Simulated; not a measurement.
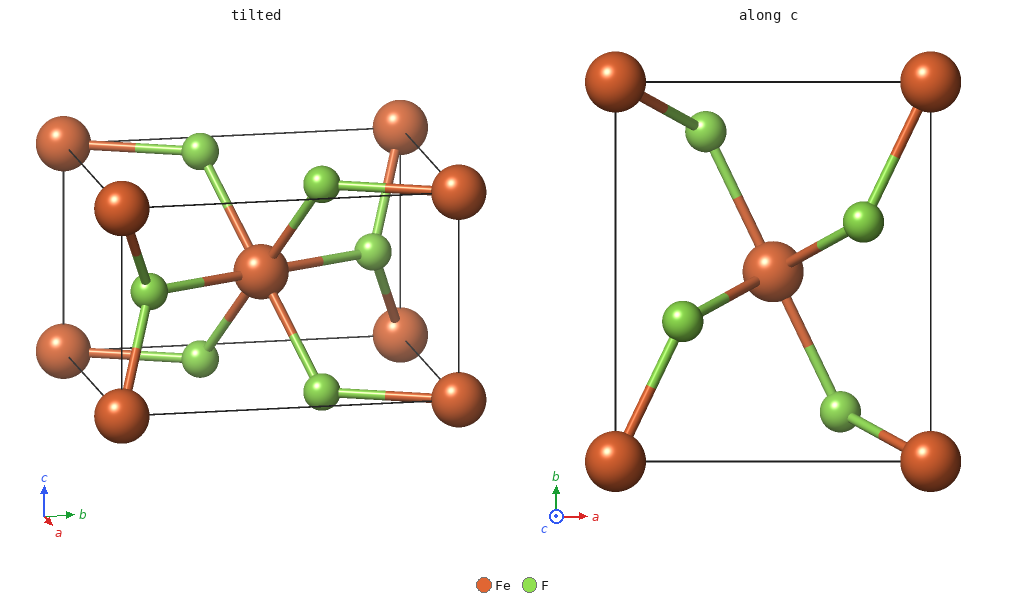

Shown here is a ball-and-stick view of the crystal, taken slightly off an axis and along the c axis. Thin lines show the conventional unit cell, with boundary atoms drawn in all their periodic places. Cell: a = 3.84 Å, b = 4.62 Å, c = 2.86 Å, α = 90.00°, β = 90.00°, γ = 90.00°.

The model is a generated cell, made by putting these elements into a known structure type (the compound may or may not exist in this form); its atoms and cell weren't optimised. A calculation with the program used it as input.

Q: Notes on the structure:

A: Chemical formula FeF2. The atoms follow space group Pnnm (No. 58); the Bravais lattice is primitive orthorhombic. With Z = 2, the cell contains 2 Fe, 4 F. Fe is linked to six F in a distorted octahedral arrangement at about 1.9 Å. F is linked to three Fe at about 1.9 Å. Some metal-metal contacts may not be counted. The bonds build a three-dimensional framework.

Calculation details: unnamed code, DFT, PAW plane waves, r2SCAN; a cutoff energy of 500 eV, k-point mesh 7×6×9, Gaussian smearing of 0.011 eV, no spin polarisation (a spin-restricted run, not always the ground state).

Q: Does it come out as a metal, or with a gap?

A: A semiconductor at this level, with a gap of 1.70 eV on the k-mesh.

Q: What are the atomic charges by Bader's partition?

A: Fe +1.40 e; F -0.70 e.

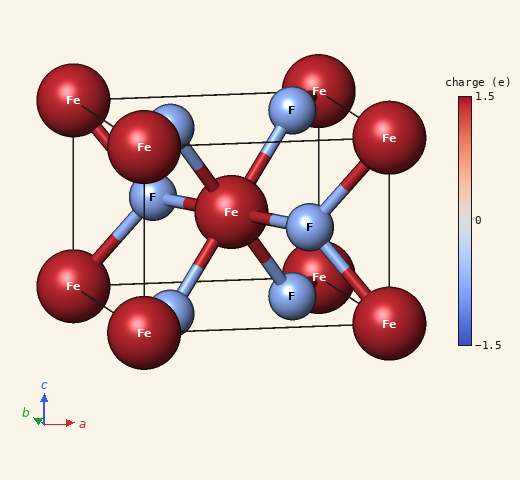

The atoms coloured by those charges. The run's cell of 6 atoms is drawn.

Q: Is this the optimised geometry for these settings?

A: No. The largest force is 2.18 eV/Å, on F. The pressure is 30.2 GPa, so the cell would expand. The stress isn't hydrostatic: its largest component is 40.0 GPa in size.

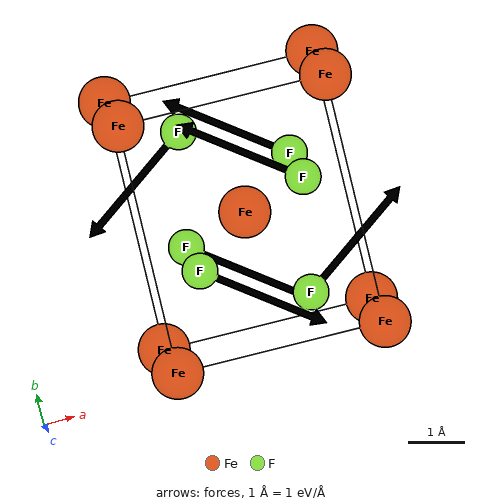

The forces as arrows. The run's cell of 6 atoms is drawn.

The run behind this (6 atoms in its input) took 76 s of wall time on one thread (processor not recorded). The program was a development build.
